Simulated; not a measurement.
H13O6F: several calculations on one system

## 1. Relaxation

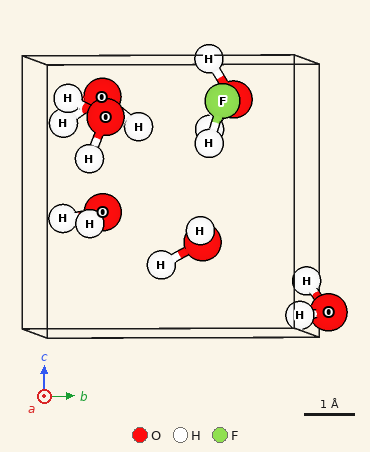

This is the input geometry for a relaxation of an amorphous cell of composition H13O6F. The picture is a ball-and-stick view of the cell of the calculation, seen from a free direction.

The cell holds 6 H2O + 1 HF. The run prepares the start of a later molecular dynamics calculation, from a guessed geometry.

The calculation used DFT PBE-D3(BJ), scalar-relativistic, plane waves, PAW.

The input:
```yaml
crystal:
  lattice:
    - [5.552662, 0.0, 0.0]
    - [0.0, 5.552662, 0.0]
    - [0.0, 0.0, 5.552662]
  atoms:
    - { symbol: O, position: [0.5238745, 0.7328175, 0.853913] }
    - { symbol: H, position: [0.6314793, 0.6545755, 0.7411029] }
    - { symbol: H, position: [0.5469845, 0.6444316, 1.0025083] }
    - { symbol: O, position: [0.7590637, 0.6405412, 0.3235607] }
    - { symbol: H, position: [0.7404267, 0.4875671, 0.2418399] }
    - { symbol: H, position: [0.929445, 0.648379, 0.3601052] }
    - { symbol: O, position: [0.2825646, 0.2299831, 0.4508253] }
    - { symbol: H, position: [0.447432, 0.1978317, 0.4037962] }
    - { symbol: H, position: [0.2023167, 0.0763754, 0.4310347] }
    - { symbol: O, position: [0.9075489, 0.2977871, 0.7782704] }
    - { symbol: H, position: [0.9681583, 0.2442238, 0.6237253] }
    - { symbol: H, position: [0.8392764, 0.1537211, 0.8490557] }
    - { symbol: O, position: [0.0839197, 1.0411577, 0.088607] }
    - { symbol: H, position: [-0.0082598, 0.9521237, 0.2069396] }
    - { symbol: H, position: [0.231622, 0.9497409, 0.0726783] }
    - { symbol: O, position: [0.447936, 0.2441843, 0.8677494] }
    - { symbol: H, position: [0.4648639, 0.3781194, 0.7572888] }
    - { symbol: H, position: [0.4851302, 0.104274, 0.7704435] }
    - { symbol: F, position: [0.9573272, 0.7320398, 0.8338479] }
    - { symbol: H, position: [0.9985664, 0.6870872, 0.6771131] }
basis:
  ecutwfc: 420.0
kpoints:
  mp_grid: { grid: [1, 1, 1] }
hamiltonian:
  xc: pbe
  dispersion: d3bj
scf:
  occupations: { method: fermi_dirac, width: 0.02 }
  lower_state_search: "off"
relax:
  f_tol: 0.3
  max_steps: 15
  adjacent_minimum: "off"
output:
  write_density: true
  write_potential: true
  elf: true
  volumetric_format: npy
```

Command:
```bash
dft run input.yaml --threads 1 --pin off --max-ram 3072MiB --backend cpu --events-out ev --progress --plain --runs-dir out
```

### Predict the outcome.

The atom that moves furthest is H2 (1.59 Å roughly along [−1 3 −1]). Largest moves by element: H 1.59 Å, F 1.25 Å, O 1.20 Å. The cell doesn't change. Near-neighbour distances that change, for instance: O10–H20 2.290 → 1.281 Å, F19–H20 0.934 → 1.074 Å, O10–H11 0.969 → 1.020 Å, O13–H14 0.969 → 0.996 Å. Among the angles between lasting bonds that change: H2–O1–H3 104.0° → 110.8°, H8–O7–H9 104.0° → 98.6°, H5–O4–H6 104.0° → 109.3°. After 13 accepted moves (14 points after the start) the energy has fallen by 278 meV per atom. Largest force component: 1.5 eV/Å at the start, 0.23 eV/Å at the end. 1 step only repeated the SCF at the same geometry. The forces were under the threshold at step 11 (counted from 0), but the run went on from there. The run took about 17 core-seconds on a shared host.

Final geometry:

```xyz
20
Lattice="5.5527 0.0000 0.0000 0.0000 5.5527 0.0000 0.0000 0.0000 5.5527" Properties=species:S:1:pos:R:3 pbc="T T T"
O     2.7836    4.8193    4.7128
H     2.8990    5.0596    3.7680
H     3.6112    4.4556    5.0812
O     4.1062    3.7319    1.3701
H     3.7558    2.8489    1.1113
H     4.6339    3.6427    2.2119
O     1.6676    0.5994    2.6711
H     1.9974    1.3135    2.0838
H     1.2059    0.0419    1.9835
O     5.2684    1.4384    4.1705
H     0.4400    1.0422    3.5715
H     5.4459    1.0025    5.0453
O     0.4650    5.2525    0.5124
H     5.3499    4.5299    0.6650
H     1.1700    4.8874    5.4813
O     2.6411    1.7821    0.3732
H     2.2497    2.3640    5.2535
H     2.7705    0.9196    5.4563
F     0.0608    3.6518    3.4924
H     5.4459    2.6819    3.9210
```

The end point in the same view:

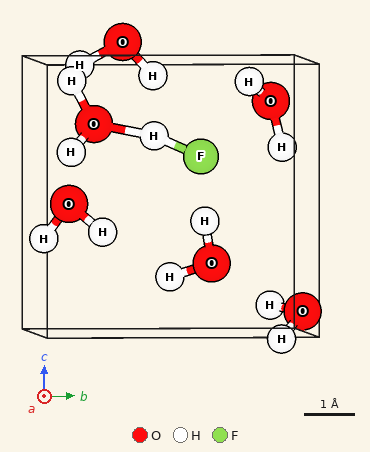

Limits of the set-up: the periodic images lie only 5.6 Å apart, so the values are limited by the cell's size.

## 2. Dynamics

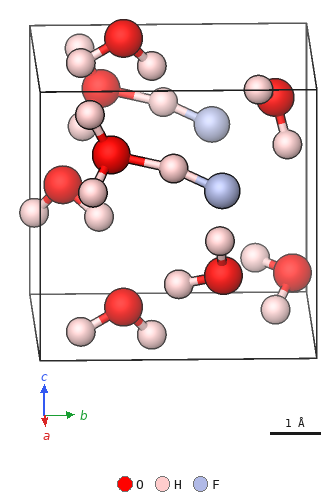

Starting frame of a dynamics run of a periodic cell with 6 H2O + 1 HF at 1.242 g/cm³. A ball-and-stick model of the simulation cell, seen from a free direction.

All numbers below come from DFT PBE-D3(BJ), scalar-relativistic, plane waves, PAW.

Input file:
```yaml
crystal:
  lattice:
    - [5.552662, 0.0, 0.0]
    - [0.0, 5.552662, 0.0]
    - [0.0, 0.0, 5.552662]
  atoms:
    - { symbol: O, position: [0.5013046, 0.86791771, 0.84874355] }
    - { symbol: H, position: [0.52208899, 0.91120163, 0.67860179] }
    - { symbol: H, position: [0.65036039, 0.80241742, 0.91509866] }
    - { symbol: O, position: [0.73950761, 0.67208511, 0.24674051] }
    - { symbol: H, position: [0.67640405, 0.51307639, 0.20013533] }
    - { symbol: H, position: [0.83453707, 0.65602186, 0.39835296] }
    - { symbol: O, position: [0.30032771, 0.10794782, 0.48104866] }
    - { symbol: H, position: [0.35972257, 0.23655665, 0.37527364] }
    - { symbol: H, position: [0.21717679, 0.00753966, 0.35722371] }
    - { symbol: O, position: [0.9488047, 0.25904546, 0.75108468] }
    - { symbol: H, position: [1.07923695, 0.18768591, 0.6432092] }
    - { symbol: H, position: [0.98077565, 0.18053925, 0.90862394] }
    - { symbol: O, position: [0.0837469, 0.94595162, 0.09228167] }
    - { symbol: H, position: [-0.03651528, 0.81580459, 0.11976553] }
    - { symbol: H, position: [0.21071813, 0.88019877, -0.01285237] }
    - { symbol: O, position: [0.47565289, 0.32094785, 1.06720765] }
    - { symbol: H, position: [0.40514947, 0.42575022, 0.9461153] }
    - { symbol: H, position: [0.49894757, 0.16560536, 0.98264631] }
    - { symbol: F, position: [1.01095868, 0.65767084, 0.62896231] }
    - { symbol: H, position: [0.98077076, 0.48299696, 0.70614219] }
basis:
  ecutwfc: 420.0
kpoints:
  mp_grid: { grid: [1, 1, 1] }
hamiltonian:
  xc: pbe
  dispersion: d3bj
scf:
  occupations: { method: fermi_dirac, width: 0.02 }
  lower_state_search: "off"
md:
  timestep: 0.5
  n_steps: 300
  ensemble: nvt_langevin
  temperature: 500.0
  initial_velocities: maxwell_boltzmann
  seed: 60681
  friction: 0.02
```

Run as
```bash
dft run input.yaml --threads 1 --pin off --max-ram 3072MiB --backend cpu --events-out ev --progress --plain --runs-dir out
```

### Predict how the run goes.

The mean temperature in the second half is 391 K (standard deviation 56 K). The potential energy in the second half lies on average 44.6 meV per atom above the first frame. Root-mean-square distances from the starting positions over the second half, with the common drift of all atoms taken out: F 0.62 Å, H 0.48 Å, O 0.35 Å. The heavy atoms stay within a fraction of a molecule's size of their starting places; so short a run doesn't tell a liquid from a solid.

Along the run (each row but the first and the last is the mean over the interval that it begins):

```tsv
time (fs)	potential energy (meV/atom)	T (K)
0.0	0.0	475
18.5	33.2	386
37.0	38.2	372
55.5	41.1	421
74.0	44.8	412
92.5	52.1	371
111.0	41.9	413
129.5	40.0	364
148.0	34.6	459
```

The paths of the atoms:

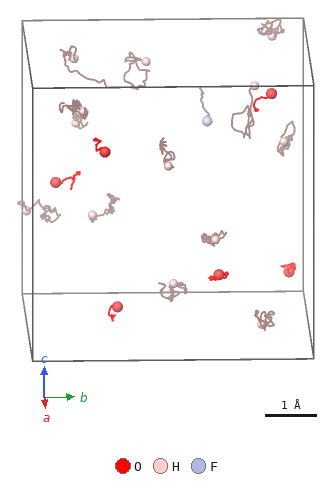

Limits of the set-up: the periodic images lie only 5.6 Å apart, so the values are limited by the cell's size.

The run took roughly 4 core-minutes on a shared host.

## 3. Dynamics

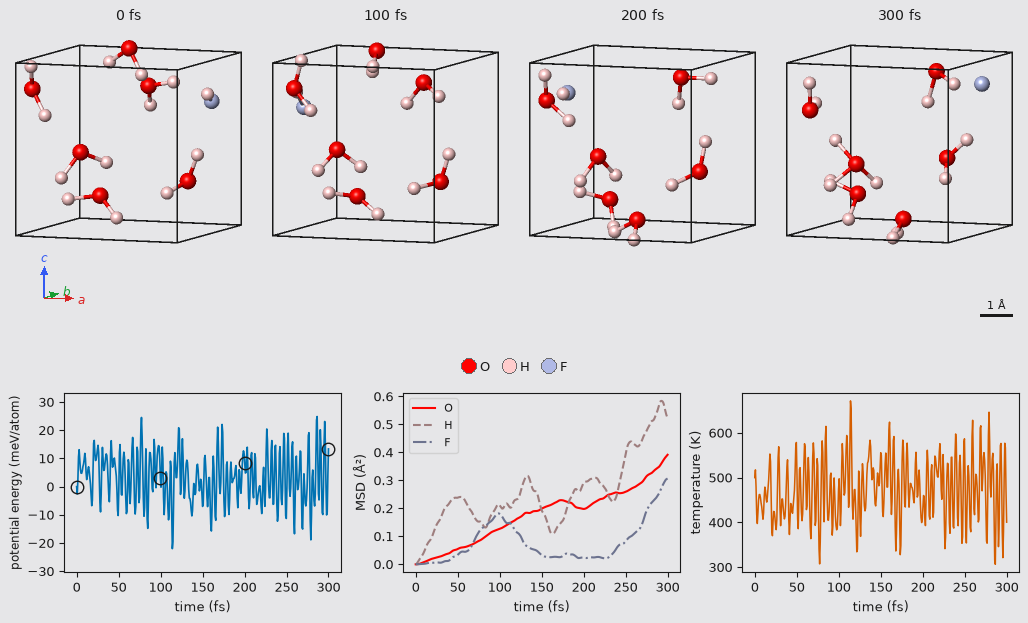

A Born-Oppenheimer molecular dynamics run of a periodic cell with 6 H2O + 1 HF at 1.242 g/cm³, 300 fs long. It starts from the last geometry of an earlier run, with fresh velocities. Frames and the history of the run. The picture is a ball-and-stick view of the simulation cell, seen slightly off an axis. Atoms that leave the cell re-enter on the other side.

Method: DFT PBE-D3(BJ), scalar-relativistic, plane waves, PAW. Set-up: plane-wave cutoff 420 eV; k-point mesh 1 × 1 × 1; Fermi-Dirac smearing 0.02 eV; constant energy (NVE); velocities drawn for 500 K; time step 0.75 fs.

The input:
```yaml
crystal:
  lattice:
    - [5.552662, 0.0, 0.0]
    - [0.0, 5.552662, 0.0]
    - [0.0, 0.0, 5.552662]
  atoms:
    - { symbol: O, position: [0.49231753, 0.8192719, 0.79992573] }
    - { symbol: H, position: [0.45927701, 0.93255891, 0.67600763] }
    - { symbol: H, position: [0.65540722, 0.79707912, 0.83072682] }
    - { symbol: O, position: [0.78634791, 0.69268455, 0.2732523] }
    - { symbol: H, position: [0.70788188, 0.56499209, 0.21369091] }
    - { symbol: H, position: [0.85888486, 0.65682933, 0.43195805] }
    - { symbol: O, position: [0.32797071, 0.17056287, 0.47494619] }
    - { symbol: H, position: [0.43964242, 0.29435827, 0.40835264] }
    - { symbol: H, position: [0.24134199, 0.08873387, 0.33116507] }
    - { symbol: O, position: [1.00726524, 0.22768511, 0.82212795] }
    - { symbol: H, position: [1.10299296, 0.18415019, 0.67756675] }
    - { symbol: H, position: [1.04106044, 0.12111274, 0.96418787] }
    - { symbol: O, position: [0.15168229, 0.92530988, 0.13969564] }
    - { symbol: H, position: [-0.00540344, 0.82150626, 0.12385101] }
    - { symbol: H, position: [0.27882549, 0.86085254, 0.02252716] }
    - { symbol: O, position: [0.5700089, 0.32044352, 1.07018329] }
    - { symbol: H, position: [0.4254424, 0.37789262, 0.97953537] }
    - { symbol: H, position: [0.65748898, 0.29245188, 0.92493145] }
    - { symbol: F, position: [0.95255976, 0.64279668, 0.74747074] }
    - { symbol: H, position: [0.99321397, 0.47555954, 0.80675287] }
basis:
  ecutwfc: 420.0
kpoints:
  mp_grid: { grid: [1, 1, 1] }
hamiltonian:
  xc: pbe
  dispersion: d3bj
scf:
  occupations: { method: fermi_dirac, width: 0.02 }
  lower_state_search: "off"
md:
  timestep: 0.75
  n_steps: 400
  ensemble: nve
  temperature: 500.0
  initial_velocities: maxwell_boltzmann
  seed: 458773
```

Run as
```bash
dft run input.yaml --threads 1 --pin off --max-ram 3072MiB --backend cpu --events-out ev --progress --plain --runs-dir out
```

### Describe the run.

Over the second half the temperature averages 480 K (spread ±71 K). The potential energy in the second half lies on average 2.6 meV per atom above the first frame. Root-mean-square distances from the starting positions over the second half, with the common drift of all atoms taken out: H 0.57 Å, O 0.50 Å, F 0.29 Å. The heavy atoms stay within a fraction of a molecule's size of their starting places; so short a run doesn't tell a liquid from a solid. Bond changes: one H–O bond forms at about 240 fs; one F–H bond breaks at about 257 fs.

Limits of the set-up: the periodic images lie only 5.6 Å apart, so the values are limited by the cell's size.
